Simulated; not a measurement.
# Band-structure calculation, with input and output: LaGa$_{2}$ (part 2 of 2)

LaGa$_{2}$ (slab, 9 atoms in the cell); DFT PBE, scalar-relativistic, plane waves, PAW, no spin polarisation; cutoff 420 eV, 8×8×1 k-mesh, Gaussian smearing of 0.1 eV. It belongs to a series of runs on one base structure; here: bands of the relaxed slab.

Geometry of the input (Å; fractional positions):
```
4.3324  0.0000  0.0000
0.0000  4.4600  0.0000
0.0000  0.0000  25.0052
La 0.5000  0.0000  0.3125
Ga 0.0000  0.5000  0.3429
Ga 0.5000  0.5000  0.4002
La 0.0000  0.0000  0.4500
Ga 0.5000  0.5000  0.5002
Ga 0.0000  0.5000  0.5495
La 0.5000  0.0000  0.5995
Ga 0.0000  0.5000  0.6499
Ga 0.5000  0.5000  0.6953
```

Output, continued:
```
  k-point 0: bands = ["-30.2141", "-29.7685", "-29.6599", "-14.0603", "-13.8712", "-13.7442", "-13.5892", "-13.4521", "-13.3701", "-13.3701", "-13.3223", "-13.2539", "-11.9868", "-11.9685", "-11.9311", "-11.9228", "-11.9056", "-11.7496", "-11.7107", "-11.6565", "-11.6299", "-11.5875", "-11.5821", "-11.5303", "-11.4904", "-11.4864", "-11.4793", "-11.4645", "-11.4146", "-11.4055", "-11.3947", "-11.3904", "-11.3269", "-11.3212", "-11.3193", "-11.3098", "-11.2832", "-11.1469", "-11.1458", "-11.1344", "-11.1154", "-11.0981", "-5.8420", "-5.0624", "-4.1007", "-2.2190", "-0.5552", "1.4174", "2.0233", "2.1317", "2.2699", "2.3300", "2.3666", "2.4148", "2.5055", "2.7065", "2.9507", "3.1030", "3.5022", "4.1548", "4.1782", "4.2504", "4.3240", "4.4293", "4.4558", "4.4563", "4.5070", "4.5184", "4.5814", "4.7108", "4.7928", "4.7950", "4.8450", "4.8681", "4.9583", "4.9868", "5.0632", "5.0806", "5.2180", "5.2376", "5.4466", "5.4781", "5.6846", "5.6884", "6.0007", "6.0909", "6.1430", "6.1837", "6.4819", "6.6084", "6.7875", "6.7956", "6.9879", "7.0096", "7.0602"]
  k-point 1: bands = ["-30.2128", "-29.7671", "-29.6586", "-14.0566", "-13.9030", "-13.7447", "-13.5830", "-13.4886", "-13.4034", "-13.3697", "-13.3177", "-13.2528", "-11.9859", "-11.9684", "-11.9305", "-11.9224", "-11.9049", "-11.7485", "-11.7117", "-11.6551", "-11.6290", "-11.5837", "-11.5832", "-11.5327", "-11.4946", "-11.4839", "-11.4798", "-11.4623", "-11.4140", "-11.4065", "-11.3915", "-11.3902", "-11.3273", "-11.3204", "-11.3181", "-11.3095", "-11.2821", "-11.1460", "-11.1431", "-11.1350", "-11.1142", "-11.0987", "-5.7203", "-4.9812", "-4.1085", "-2.1171", "-0.5148", "1.3279", "1.8291", "1.8812", "2.1131", "2.2470", "2.3045", "2.3997", "2.4345", "2.7887", "3.1374", "3.3541", "3.5871", "3.9950", "4.2414", "4.2522", "4.3139", "4.3506", "4.4502", "4.4581", "4.4699", "4.5229", "4.6409", "4.6840", "4.7614", "4.7884", "4.8523", "4.8747", "4.9235", "4.9950", "5.0430", "5.0575", "5.0874", "5.1715", "5.2868", "5.5544", "5.5905", "5.5996", "5.8151", "5.8354", "5.9399", "6.0781", "6.3966", "6.5608", "6.6748", "6.9412", "7.1001", "7.1884", "7.1976"]
  k-point 2: bands = ["-30.2098", "-29.7639", "-29.6554", "-14.0487", "-13.9773", "-13.7457", "-13.5781", "-13.5653", "-13.4805", "-13.3687", "-13.3069", "-13.2498", "-11.9836", "-11.9683", "-11.9291", "-11.9213", "-11.9032", "-11.7462", "-11.7136", "-11.6517", "-11.6270", "-11.5877", "-11.5735", "-11.5381", "-11.5007", "-11.4813", "-11.4809", "-11.4574", "-11.4128", "-11.4076", "-11.3946", "-11.3792", "-11.3280", "-11.3186", "-11.3153", "-11.3082", "-11.2804", "-11.1460", "-11.1360", "-11.1335", "-11.1114", "-11.1005", "-5.4103", "-4.7901", "-4.1341", "-1.8357", "-0.3646", "0.8127", "1.2355", "1.5480", "1.9389", "2.0433", "2.1268", "2.5003", "2.5259", "2.9329", "3.4639", "3.5941", "3.7462", "3.9054", "4.0883", "4.2251", "4.2720", "4.3496", "4.4119", "4.4356", "4.5029", "4.5101", "4.6424", "4.6867", "4.7169", "4.7732", "4.7928", "4.8727", "4.8878", "4.9508", "5.0062", "5.0210", "5.0224", "5.0917", "5.1374", "5.1918", "5.3032", "5.5139", "5.5845", "5.8018", "5.9830", "6.0257", "6.2817", "6.6398", "6.7539", "7.2490", "7.2755", "7.4283", "7.5689"]
  k-point 24: bands = ["-30.1946", "-29.7480", "-29.6404", "-14.0288", "-14.0043", "-13.9452", "-13.6282", "-13.5787", "-13.5417", "-13.5350", "-13.4244", "-13.3117", "-12.0709", "-12.0289", "-11.9344", "-11.9188", "-11.8792", "-11.7747", "-11.7659", "-11.6734", "-11.6115", "-11.5746", "-11.5490", "-11.4960", "-11.4927", "-11.4733", "-11.4554", "-11.4191", "-11.4162", "-11.4090", "-11.3641", "-11.3486", "-11.3423", "-11.3063", "-11.2886", "-11.2441", "-11.2200", "-11.1530", "-11.1524", "-11.1185", "-11.1072", "-11.0801", "-4.1907", "-4.1284", "-2.9434", "-2.8379", "-2.0079", "-1.9900", "1.0993", "1.3782", "1.6841", "1.7213", "1.8349", "2.0375", "2.4175", "2.6227", "3.1348", "3.1679", "4.1679", "4.3104", "4.3279", "4.3783", "4.4012", "4.4013", "4.5043", "4.6166", "4.6225", "4.6763", "4.6911", "4.7394", "4.8562", "4.8712", "4.8808", "4.8949", "4.8975", "4.9231", "4.9548", "4.9691", "4.9826", "5.0230", "5.0888", "5.7833", "6.2530", "6.4138", "6.6965", "6.8537", "6.9977", "7.1303", "7.3988", "7.4047", "7.6679", "8.0001", "8.0407", "8.2836", "8.4169"]
--- Löwdin populations: 9 sites ---
  site symbol       q [e]
     0     La     10.4841
     1     Ga     13.5187
     2     Ga     13.2523
     3     La     10.3968
     4     Ga     13.2898
     5     Ga     13.2719
     6     La     10.4243
     7     Ga     13.3000
     8     Ga     12.9235
  spilling = 0.001248 (of n_electrons = 111.000000)
--- Occupation matrices: 3 shells (Löwdin-built; ε = 2.00e-2, provisional) ---
  La0 f_4F: site group C2v (mm2)
  La0 f_4F -      Tr n = 0.0733  λ = 0.006 0.006 0.009 0.010 0.012 0.015 0.016  [7× z3 0.14 A1(0.29)]
  La3 f_4F: site group C2v (mm2)
  La3 f_4F -      Tr n = 0.0712  λ = 0.004 0.008 0.009 0.010 0.013 0.013 0.014  [7× z3 0.14 A1(0.29)]
  La6 f_4F: site group C2v (mm2)
  La6 f_4F -      Tr n = 0.0714  λ = 0.005 0.007 0.009 0.010 0.011 0.012 0.017  [7× z3 0.14 A1(0.29)]
  Tr n, λ and their labels are of the run-group-symmetrised matrices; stabiliser: 8 of 8 elements of G0×{1,Θ} (closed), max defect 4.2e-17 at τ = 4.2e-3
```

File populations.tsv:
```
# site	symbol	l	j	q
# orbitals = lowdin
# n_electrons = 111.000000
# spilling = 0.001248
# projection_atom_La: [Kr 4d10] 4f0 5s2 5p6 5d1 6s2
0	La	0_5S	-	1.920321
0	La	0_6S	-	0.434774
0	La	1_5P	-	5.927967
0	La	2_5D	-	2.054378
0	La	3_4F	-	0.146672
1	Ga	0_4S	-	1.207473
1	Ga	1_4P	-	2.329274
1	Ga	2_3D	-	9.981917
2	Ga	0_4S	-	1.075178
2	Ga	1_4P	-	2.198594
2	Ga	2_3D	-	9.978541
3	La	0_5S	-	1.906367
3	La	0_6S	-	0.329035
3	La	1_5P	-	5.951179
3	La	2_5D	-	2.067887
3	La	3_4F	-	0.142372
4	Ga	0_4S	-	1.069704
4	Ga	1_4P	-	2.242165
4	Ga	2_3D	-	9.977966
5	Ga	0_4S	-	1.074992
5	Ga	1_4P	-	2.217989
5	Ga	2_3D	-	9.978941
6	La	0_5S	-	1.905183
6	La	0_6S	-	0.336236
6	La	1_5P	-	5.941747
6	La	2_5D	-	2.098309
6	La	3_4F	-	0.142807
7	Ga	0_4S	-	1.110818
7	Ga	1_4P	-	2.210039
7	Ga	2_3D	-	9.979104
8	Ga	0_4S	-	1.327868
8	Ga	1_4P	-	1.607902
8	Ga	2_3D	-	9.987734
```

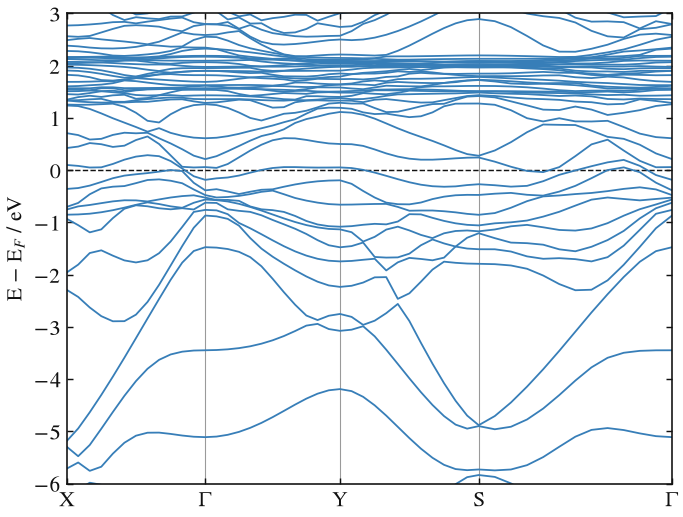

Figure 1. Band structure along X–Γ–Y–S–Γ, with energies from the Fermi level. Bands cross the Fermi level: a metal at this level of theory.

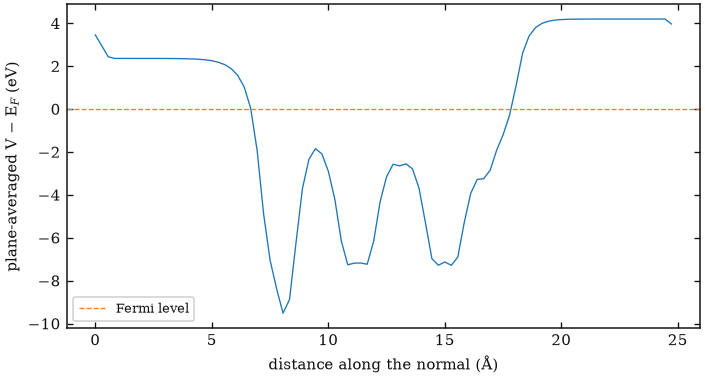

Figure 2. Plane average of the electrostatic potential energy of an electron across the cell, from the Fermi level. The vacuum level lies 4.20 eV above the Fermi level on the upper side and 2.36 eV on the lower.

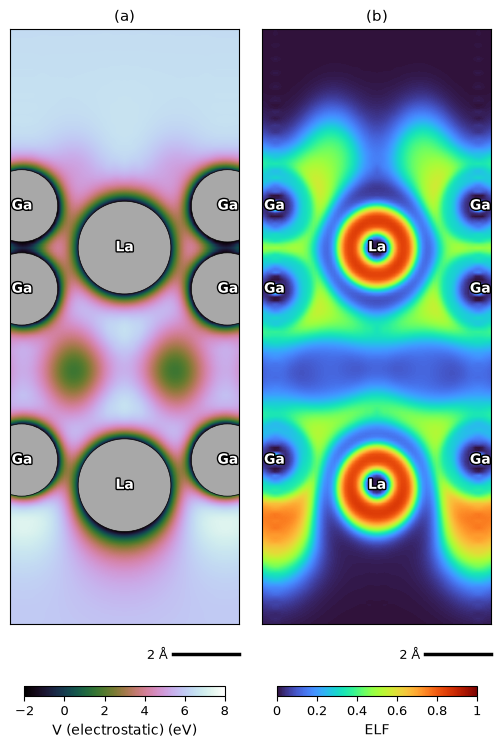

Figure 3. (a) electrostatic potential (local pseudopotential plus Hartree) felt by an electron; (b) ELF on the (110) plane of the calculation cell, a cut from vacuum to vacuum. Grey discs, where drawn, cover atomic cores. The section cuts through La and Ga sites. Ga–Ga (2.51 Å): the ELF is about 0.50 at the midpoint (no localised pair between them). La–Ga (3.20 Å): the ELF is about 0.20 at the midpoint; no localised pair between them. La–Ga (3.35 Å): the ELF is about 0.15 at the midpoint; no shared electron pair. The strong features right at La lie inside the PAW spheres (semicore, d or f shells) and say nothing about bonding. In a PAW calculation such maps are meaningful between the atoms, not at the nuclei.

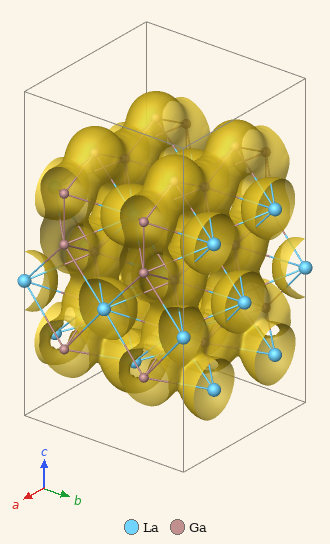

Figure 4. Isosurface of the valence electron density at 0.15 e/Å³ (yellow), seen at an oblique angle. Sticks mark near contacts. At this value the density is joined into sheets; it holds about 90 % of the electrons treated as valence (semicore included). On the grid the lowest density along these lines, outside the cores, is 0.4 e/Å³ (Ga–Ga, 2.45 Å), 0.18 e/Å³ (La–Ga, 3.13 Å), 0.36 e/Å³ (Ga–Ga, 2.49 Å) and 0.31 e/Å³ (Ga–Ga, 2.60 Å).

Results in brief:

| quantity | value |
| --- | --- |
| outcome | converged |
| electrons treated | 111 |
| free energy | −41451.6450 eV |
| work function, top face | 4.20 eV |
| work function, bottom face | 2.36 eV |
| Fermi energy | 2.892 eV |
| gap on the k-point mesh | none (metallic) |
| work function (upper face) | 4.20 eV |
| largest force (length of the vector) | 0.017 eV/Å |
| wall time | 2.4 min (CPU time 9.6 min) |
| peak memory | 2.3 GiB |

Notes:

Warnings of the run: the exchange-correlation potential is rough where the density is thin.

Hardware used: 4 threads of Arm Neoverse V1. The host was shared with other jobs. The program was a development build.
